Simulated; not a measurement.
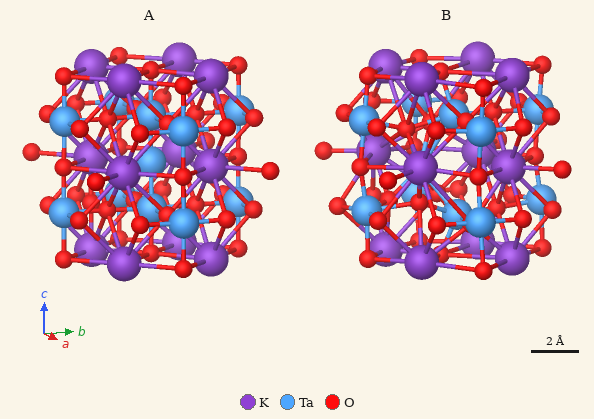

Two geometries of a defect cell of composition K₈Ta₉O₂₄ (cell charge +1), drawn at one scale. One is the start of a relaxation, the other its converged end. A ball-and-stick model of the atoms within 5.8 Å of the atom that moves most (axes of the cell of the calculation (origin shifted)), seen slightly off an axis.

Computed with an electronic-structure code, DFT, PBEsol, PAW, plane waves. Settings: plane-wave cutoff 420 eV; k-point mesh 1 × 1 × 1; mesh shifted by (0.25, 0.25, 0.25); collinear spin; atoms relaxed in a fixed cell; force threshold 0.03 eV/Å; at most 80 steps.

Q: Which geometry has the lower energy?

A: Structure B is the relaxed one. The largest move is that of a Ta atom, 1.33 Å along [−2 −3 −1]. Largest moves by element: Ta 1.33 Å, O 1.01 Å, K 0.84 Å. The cell doesn't change. Among the contacts that change: O–Ta 3.453 → 1.898 Å, K–Ta 2.825 → 4.131 Å, Ta–Ta 4.431 → 3.205 Å, K–O 2.806 → 4.003 Å. New near contacts form, among them: O–Ta (2.78 → 1.98 Å), O–Ta (2.79 → 2.22 Å), O–Ta (2.80 → 2.27 Å), O–Ta (2.81 → 2.07 Å). Near contacts open, among them: K–O (2.81 → 4.00 Å), K–O (2.83 → 3.86 Å). Bond angles that change, for instance: Ta–Ta–Ta 178.6° → 105.6°, Ta–Ta–O 177.8° → 114.8°, K–O–K 178.1° → 123.7°. Over 22 geometry steps the energy falls by 17.279 eV per cell of the calculation. The largest force component goes from 13 to 0.022 eV/Å. The program noted that the starting moments weren't kept.

Limits of the set-up: the periodic images lie only 8.0 Å apart, so the values are limited by the cell's size; the cell is charged, on a uniform background, and energies carry no finite-size correction.

Time and hardware: the PBEsol relaxation behind this (41 atoms in its input) took 4.3 min of wall time on 7 threads of Arm Neoverse V2. Command: `dft run in.yaml --threads 7 --pin off --max-ram 13300MiB --runs-dir r --events-out ev --progress --plain`. The host was shared with other jobs. The program was a development build.
